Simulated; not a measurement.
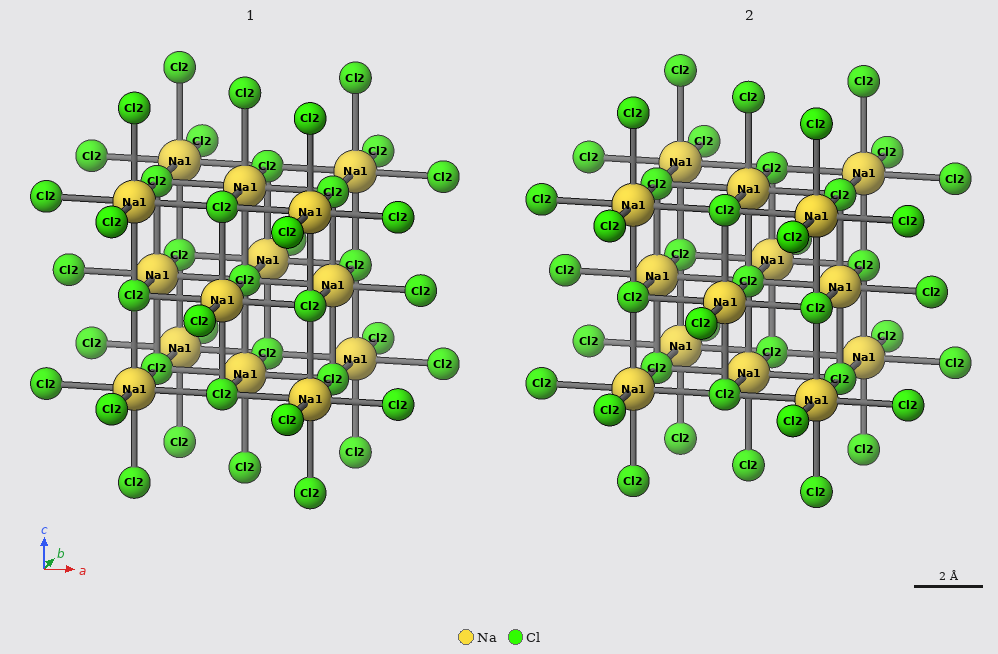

Two geometries of solid NaCl (built on the rocksalt type) at its r2SCAN-relaxed geometry: one is the relaxed structure, the other was perturbed away from it. A ball-and-stick model of the conventional cell (4 times the calculation's cell), seen slightly off an axis. Lengths and directions refer to the drawn axes.

The calculation used DFT, r2SCAN, plane waves, PAW. (plane-wave cutoff 500 eV; k-point mesh 8 × 8 × 8; occupations fixed; no spin polarisation)

Which one is perturbed?

Answer. Structure 1 is the perturbed one. The cell is strained by +1.8 % along c and −4.0 % across it (volume −6.2 %). The atoms and the free axis were relaxed with r2SCAN under that strain, and this is a single point on that geometry. Energy change: +17.8 meV per atom. Pressure: 0.0 GPa before, 2.4 GPa after. The principal stresses (compression positive) are 0.0 GPa along c and 3.6 GPa across it. All forces vanish by symmetry. Near-neighbour distances before and after: Cl–Na 2.803 → 2.691 to 2.852 Å. The space group (tolerance 0.01 Å) goes from Fm-3m (No. 225) to I4/mmm (No. 139).

Of two timed runs behind this (r2SCAN single point; inputs of 2 atoms), the shorter took 1.6 s of wall time and the longer 2.3 s, on 2 threads of AMD EPYC 7R13 (Zen 3). Launch command: `dft run input.yaml --threads 2 --pin off --max-ram 29491MiB --backend cpu --events-out ev --progress --plain --runs-dir out`. The hosts were shared with other jobs. The program was a development build.
